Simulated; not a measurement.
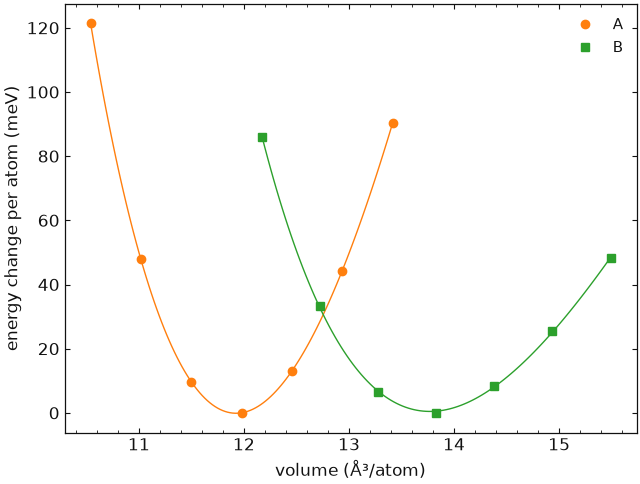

The figure compares two calculations of the energy against volume, each curve from its own zero. The first is for Fe, space group Pm-3m (No. 221).

The cell holds 1 atom.

Computed with an electronic-structure code: plane-wave DFT, scalar-relativistic PAW made under PBE with cores redone for the functional, no dispersion; the given relaxed cell is scaled uniformly, energy at zero smearing counts from the unscaled cell, pressure at the given Fermi-Dirac smearing is positive in compression. Level: RPBE, spin-polarised. The state reached is ferromagnetic.

```
       setting     value
   wave cutoff    420 eV
smearing width   0.05 eV
        k mesh  15×15×15
```

In the second, the level changes from RPBE with spin to RPBE without spin, each curve being scaled from that level's own relaxed cell. The second calculation uses smearing width 0.1 eV.

Q: Which of A and B is the second calculation, and what did the change do?

A: A. The equilibrium volume falls from 13.77 to 11.93 Å³/atom (−13 %) and the bulk modulus rises from 103 to 193 GPa (+87 %). The moments swell the lattice: the magnetovolume effect.

For RPBE with spin, limits of the calculation: search for a lower magnetic state is off.

For RPBE without spin, limits of the calculation: held non-magnetic: a magnetic state may lie lower.

V0 and the bulk modulus come from third-order Birch–Murnaghan fits.

Time and hardware: 14 timed runs behind this (RPBE equation of state) took 0.58 to 2.8 s of wall time each (median 1 s), on 2 threads of Intel Xeon 6975P-C (Granite Rapids) or Intel Xeon Platinum 8375C (Ice Lake). The hosts were shared, and the program was a development build.
